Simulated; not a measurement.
## Electronic structure of MgO in real space

Input file:

```
crystal:
  lattice:
    - [2.450827644, 0.0, 0.0]
    - [0.0, 2.450827644, 0.0]
    - [0.0, 0.0, 2.450827644]
  atoms:
    - { symbol: Mg, position: [0.0, 0.0, 0.0] }
    - { symbol: O, position: [0.5, 0.5, 0.5] }
kpoints:
  mp_grid: { grid: [8, 8, 8] }
hamiltonian:
  xc: pbesol
scf:
  occupations: { method: fermi_dirac, width: 0.03 }
relax:
  f_tol: 0.01
  cell: {}
  max_steps: 120
output:
  write_density: true
  write_potential: true
  elf: true
  volumetric_format: npy
```

Run with:

```sh
dft run input.yaml --threads 2 --pin off --max-ram 29491MiB --backend cpu --events-out ev --progress --plain --runs-dir out
```

Below, planes, directions and counts refer to the conventional cell (a = 2.63 Å, b = 2.63 Å, c = 2.63 Å, α = 90.00°, β = 90.00°, γ = 90.00°).

The fields are those of the relaxed geometry.

Space group Pm-3m; started from the CsCl prototype, which need not be the ambient phase.

Method: DFT, PBEsol, plane waves, PAW.

In a PAW calculation such maps are meaningful between the atoms, not at the nuclei.

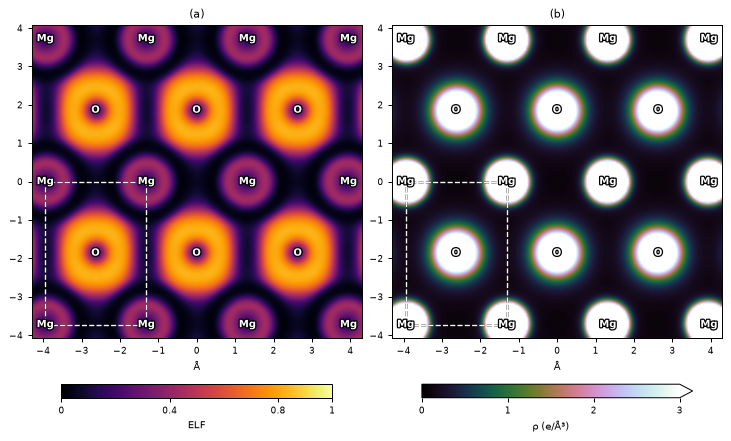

Figure 1. (a) ELF; (b) valence pseudo-density on the (011) plane of the conventional cell.

### Describe what can be read from this map.

- The section cuts through Mg and O sites.
- Mg–O (2.28 Å): ρ at the midpoint is about 0.25 e/Å³; the ELF peaks at about 0.85 in the valence shell of O, 0.6 Å from its nucleus, and is about 0.35 at the midpoint: a closed-shell, largely ionic contact.
- Between the atoms the lowest density in this plane is 0.09 e/Å³.

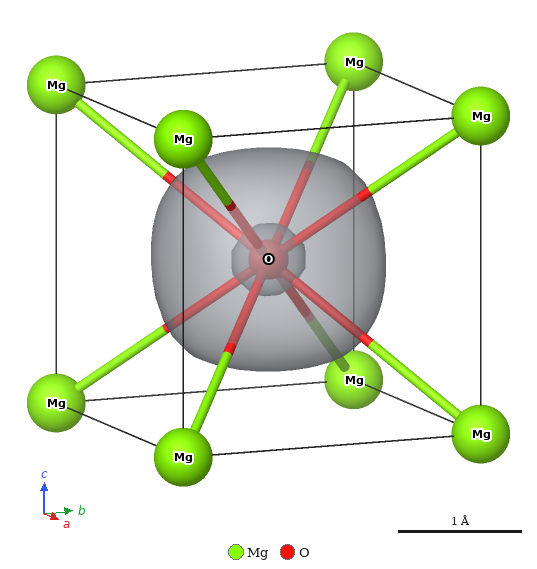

Figure 2. Isosurface of the ELF at 0.6 (grey), seen slightly off an axis. Only the valence region is drawn (cores and ρ < 0.01 e/Å³ removed). Sticks mark near contacts.

### Identify the bonds, lone pairs and shells in this picture.

The ELF exceeds this value in one region wrapped around O (its valence shell), counted in one cell of 2 atoms. Regions shared between cells count once.

### Does the calculation give a band gap?

It is gapped, with a Kohn–Sham gap of 2.5 eV at the computed k-points (the band edges may lie off the mesh, which would make the gap smaller).

Time and hardware: the PBEsol relaxation behind this (2 atoms in its input) took 4.5 s of wall time on 2 threads of AMD EPYC 7R13 (Zen 3), with a peak memory of 0.3 GiB. The host was shared, and the program was a development build.
